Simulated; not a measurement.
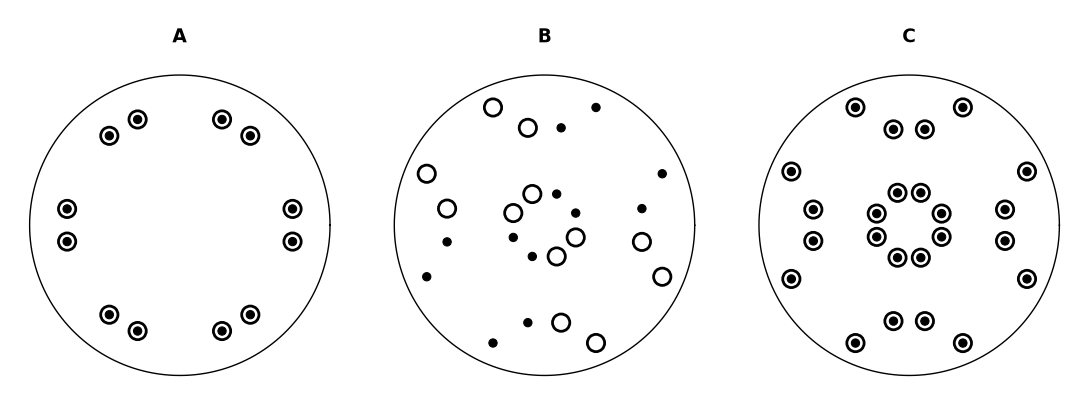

Stereographic projection: filled dots lie in the upper hemisphere, open rings in the lower. Each shows the poles of one general form. The c axis points at the viewer. Computed from the symmetry of the structures below (computed or model cells, partly hypothetical).

### Match each stereogram to its crystal.
1. SiO, No. 216, F-43m
2. AlP, P6₃/mmc (No. 194)
3. Si, No. 227, Fd-3m, origin choice 1

A is 2 (point group 6/mmm); B is 1 (point group -43m); C is 3 (point group m-3m).

Time and hardware: 3 timed runs behind this needed 5.4 to 42 s of wall time each, on one thread of various Arm Neoverse and Intel Xeon processors. Shared hosts; development build.
